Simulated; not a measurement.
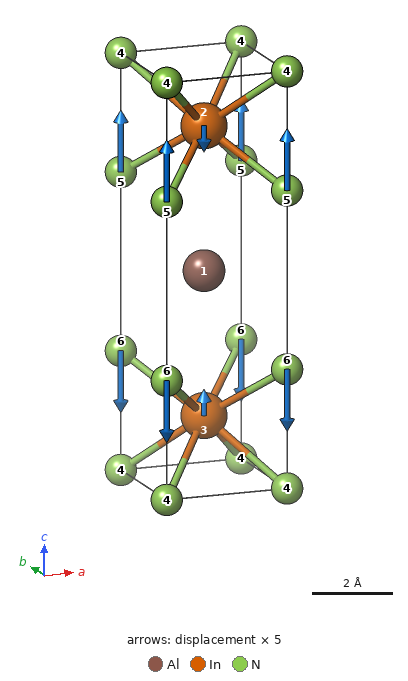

A relaxation of crystalline AlIn2N3 (a generated structure, set up in P4/mmm) (coarse preliminary run). The starting structure is drawn; blue arrows show the displacements (the part carried along by the change of the cell is left out), magnified 5 times.

Style: ball-and-stick. Shown: the cell of the calculation, slightly off an axis.

Level of theory: DFT PBE, scalar-relativistic, plane waves, PAW. (plane-wave cutoff 420 eV; k-point mesh 6 × 6 × 2; occupations gaussian; smearing width 0.1 eV; collinear spin; cell and atoms relaxed; force threshold 0.04 eV/Å; at most 70 steps)

What did the optimiser do to the structure, and how much energy did it gain?

The largest moves relative to the cell, 0.32 Å, are those of N5 and N6. N6 goes along −c. Largest moves by element: N 0.32 Å, In 0.14 Å. Al stays in place. Cell: a = b 3.223 → 3.060 Å (−5.1 %), c 10.775 → 9.225 Å (−14.4 %). Volume −22.8 %. Some distances before and after: In2–N5 2.691 → 2.294 Å, In2–In2 3.223 → 3.060 Å, In2–N4 2.811 → 2.661 Å. The space group stays P4/mmm (No. 123). The energy falls by 435 meV per atom in 9 accepted moves (12 points after the start). The largest force component goes from 1.1 to 0.003 eV/Å. Pressure: −16.20 GPa at the start and 0.07 GPa at the end. The line search rejected the trial step at point 4 of the run, counted from 0. The SCF was repeated twice at an unchanged geometry on a basis and grid sized afresh for the cell, which shifted the energy by 3.0 meV per atom at most. The program noted that the starting moments weren't kept.

The PBE cell relaxation behind this (6 atoms in its input) needed 4.6 min (wall time) on one thread of Intel Xeon at 2.5 GHz (Skylake/Cascade Lake), with a peak memory of 0.47 GiB. The command was `dft run input.yaml --threads 1 --pin off --max-ram 2560MiB --backend cpu --events-out ev --progress --plain --runs-dir out`. The host was shared with other jobs. The program was a development build.
